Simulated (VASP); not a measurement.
Consider RbBr (distorted or defective cell).

```cif
data_structure
_symmetry_space_group_name_H-M 'P 1'
_symmetry_Int_Tables_number 1
_cell_length_a 6.6732
_cell_length_b 6.6872
_cell_length_c 8.3741
_cell_angle_alpha 63.157
_cell_angle_beta 112.749
_cell_angle_gamma 92.380
_cell_volume 303.44
loop_
_atom_site_label
_atom_site_type_symbol
_atom_site_fract_x
_atom_site_fract_y
_atom_site_fract_z
_atom_site_occupancy
Rb1 Rb 0.01943 0.01272 0.98427 1
Rb2 Rb 0.48620 0.53020 0.98194 1
Rb3 Rb 0.78043 0.71730 0.53024 1
Rb4 Rb 0.72426 0.25295 0.48366 1
Br1 Br 0.26213 0.23589 0.50589 1
Br2 Br 0.25538 0.70478 0.51737 1
Br3 Br 0.98502 0.50916 0.99663 1
Br4 Br 0.49631 0.00969 0.98061 1
```

Not relaxed (largest force 1.3 eV/Å); computed pressure about 3 GPa in this cell.

Method: Kohn-Sham DFT of a periodic cell, PBE, VASP PAW PBE potentials, recommended in VASP 6.6.1.

Predict the valence pseudo-density and electron localisation function between the atoms.

Answer. Rb–Br (3.29 Å): ρ at the midpoint is about 0.1 e/Å³; the ELF is about 0.10 at the midpoint (a closed-shell, largely ionic contact).
Rb–Br (3.39 Å): the density is about 0.09 e/Å³ at the midpoint; the ELF is about 0.10 at the midpoint; a closed-shell, largely ionic contact.

Does the calculation make it a metal, or give it a gap?

Answer. It is gapped, with a Kohn–Sham gap of 0.52 eV at the computed k-points (the band edges may lie off the mesh, which would make the gap smaller).

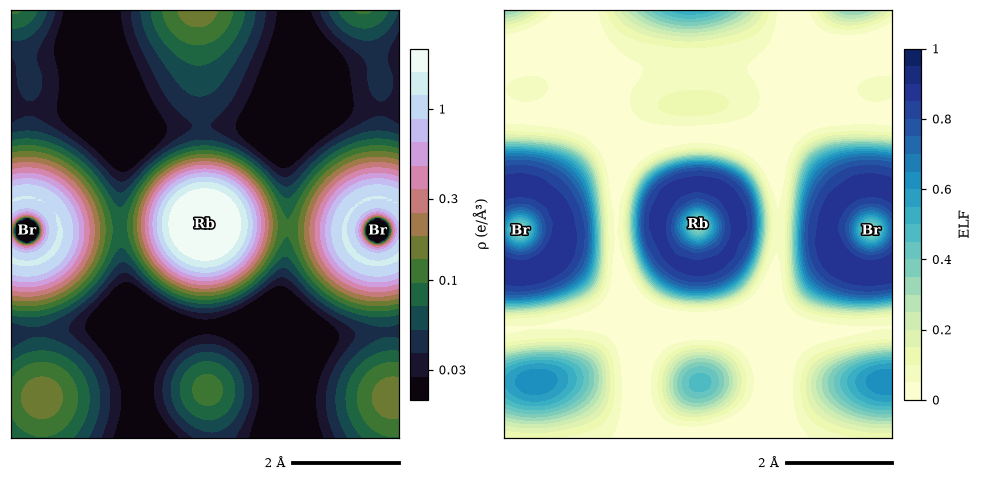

Computed valence pseudo-density and electron localisation function on the (011) plane of the calculation cell, in this order. 

In a PAW calculation such maps are meaningful between the atoms, not at the nuclei.

The PBE single point behind this (8 atoms in its input) needed 2.5 min of wall time on one MPI rank of AMD EPYC 9R45 (Zen 5). Command: `mpirun -np 1 vasp_std > vasp.out`. The host was shared, so the time is rough.
